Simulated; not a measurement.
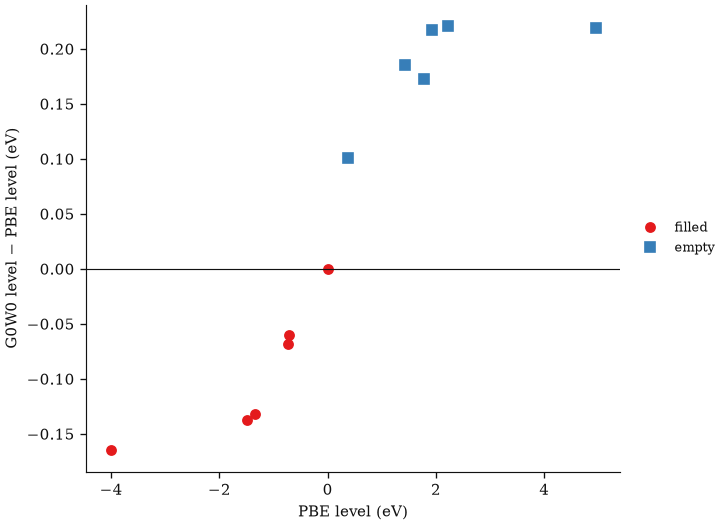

Change of each level from PBE to G0W0 against its PBE energy, both sets counted from their own valence top.

System: rocksalt PbSe, space group Fm-3m (No. 225), 2 atoms in the primitive cell, relaxed with r2SCAN; cubic a = 6.177 Å. Starting point: PBE, built-in PAW set, no spin polarisation, no spin-orbit coupling, 4×4×4 k mesh, 420 eV cutoff, fixed occupations. Many-body step: G0W0 with empty bands 95, screening cutoff 80 eV and frequency treatment contour deformation.

### By how much does the gap open?

Over the k points that were corrected, the smallest gap goes from 0.38 eV in PBE (direct at L) to 0.48 eV in G0W0 (direct at L), a change of +0.10 eV.

### What are the quasiparticle weights at the band edges?

The quasiparticle weight (renormalisation factor) lies between 0.71 and 0.75 for the top filled and first empty levels.

### Is the correction a rigid shift of the empty levels?

Counted from the valence top, the lowest empty level moves by +0.10 eV at L, +0.19 eV at (0.00, 0.25, −0.25) and +0.22 eV at W: a spread of 0.12 eV on a mean of 0.17 eV, so one scissor shift describes this level only roughly. Only two empty levels a point were corrected, so a higher one could drop under them.

| k point | PBE direct gap (eV) | G0W0 direct gap (eV) |
| --- | --- | --- |
| L | 0.38 | 0.48 |
| (0.00, 0.25, −0.25) | 2.13 | 2.37 |
| W | 2.65 | 2.94 |

The k mesh is coarse (spacing up to 0.44 Å⁻¹), so the values aren't converged. The GW screening of so narrow a gap isn't settled on this k mesh. Spin-orbit coupling is left out, which matters for Pb and Se. Bands, cutoffs and mesh are finite, so these values aren't at the basis limit.

Timing: the run behind this (2 atoms in its input) took 5 s of wall time on 2 threads of Intel Xeon Platinum 8488C (Sapphire Rapids). The command was `dft run input.yaml --threads 2 --pin off --max-ram 3686MiB --backend cpu --events-out ev --progress --plain --runs-dir out`. The host was shared with other jobs. The program was a development build.
